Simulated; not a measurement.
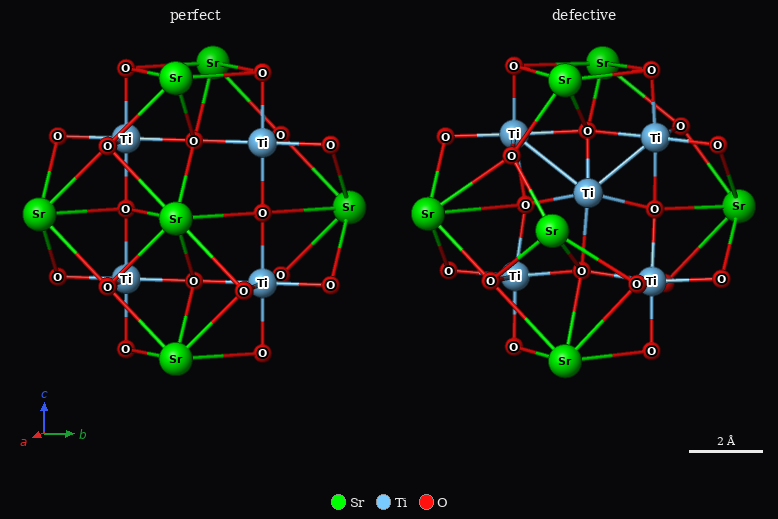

Left: perfect SrTiO3. Right: the same region with one point defect, after relaxing the atoms in a supercell of 40 sites. The picture is a ball-and-stick view of the atoms within 5.4 Å of one point, in a slice 4.2 Å thick across the line of sight, seen slightly off an axis.

Theory: DFT, PBEsol, PAW, plane waves. Settings: plane-wave cutoff 420 eV; k-point mesh 1 × 1 × 1; mesh shifted by (0.25, 0.25, 0.25); no spin polarisation. Fermi-Dirac smearing of 0.01 eV. The axes drawn are those of the host's conventional cell.

**What kind of defect was made?**

An extra titanium atom is put between the host's atoms (an interstitial).

The charge state of the cell is 0.

**What does the relaxation do around it?**

The Ti atom starts at a place that has, in the undisturbed host, about 2 Sr at 1.94 to 1.95 Å, 4 O at 1.94 to 1.95 Å around it and ends with 5 O at 1.88 to 2.20 Å. Of the host's atoms, a strontium atom moves furthest from its site, by 0.80 Å. The Ti atom itself moves about 0.78 Å from where it was put, the exact value depending on how a shift of the host is counted.

Limits of the set-up: the periodic images lie only 7.8 Å apart, so the values are limited by the cell's size.

The PBEsol relaxation behind this (41 atoms in its input) took 53 s of wall time on 8 threads of Intel Xeon 6975P-C. Command: `dft run in.yaml --threads 8 --pin off --max-ram 13300MiB --runs-dir r --events-out ev --progress --plain`. The machine was shared, and the program was a development build.
